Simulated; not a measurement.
Te$_{2}$Mo (I4/mcm, No. 140): the geometry relaxed with DFT, PAW plane waves, pbe; the starting structure was generated, so it need not be a known form of this composition.

Space group I4/mcm (No. 140). a = 6.635 Å, b = 6.635 Å, c = 6.174 Å, α = 90.00°, β = 90.00°, γ = 90.00°
```json
{"atom": "Te", "site": "8h", "symmetry": "m.2m", "x": "0.1693", "y": "0.6693", "z": "0.0000"}
{"atom": "Mo", "site": "4a", "symmetry": "422", "x": "0.0000", "y": "0.0000", "z": "0.2500"}
```

> What will a HAADF-like image along [110] show? Simulated incoherent Z contrast: every atom adds Z^1.8 spread by a probe of 0.89 Å full width; channelling and multiple scattering are left out. The probe carries 15 % of its weight in a tail 2.5 times as wide. The display is stretched by a gamma of 0.8; percentages refer to the linear signal. Shot noise was added.

The columns repeat on a rectangular net of 3.09 × 4.69 Å (plane group p2mm). The brightest columns hold 2 Te per repeat; in falling brightness follow 2 Mo (about 70 %), 1 Te (about 50 %). Brightness is counted from the darkest point of the image. The shortest distance between visible columns is 1.51 Å in projection (between Te columns). Along the beam the structure repeats every 9.38 Å (by the cell; the image doesn't show it).

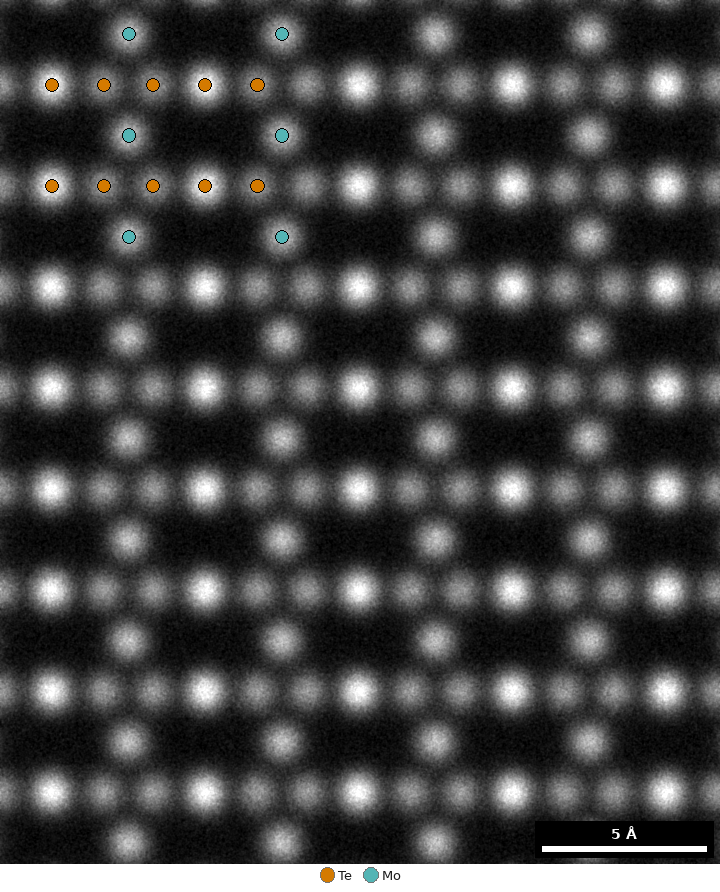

The simulated image, with the columns of the model marked in one corner.

The run behind this (6 atoms in its input) took 2.4 min on 2 threads of Arm Neoverse N1, with a peak memory of 0.64 GiB. Launch command: `dft run input.yaml --threads 2 --pin off --max-ram 2560MiB --backend cpu --events-out ev --progress --plain --runs-dir out`. The host was shared, so the time is rough. The program was a development build.
